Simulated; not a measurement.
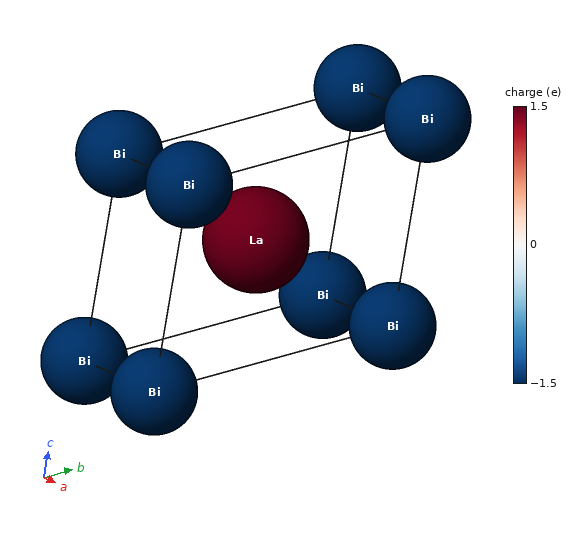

Crystal structure, spheres-only style, seen slightly off an axis. The outline marks the simulation cell. The atoms of this LaBi cell are coloured by their Bader charge.

Setup: DFT, PAW plane waves, PBE; a cutoff energy of 420 eV, k-points on a 7×7×7 grid, tetrahedron occupations, no spin polarisation.

Give the charges by element.

Answer. Most positive: La; most negative: Bi. Charges: about La +1.4 e; Bi -1.4 e.

Shown is a generated cell, made by putting these elements into a known structure type (the compound may or may not exist in this form), as it stood before any relaxation. An electronic-structure calculation with the program was run on it.

The run behind this (2 atoms in its input) took 13 s on one thread (processor not recorded). The program was a development build.
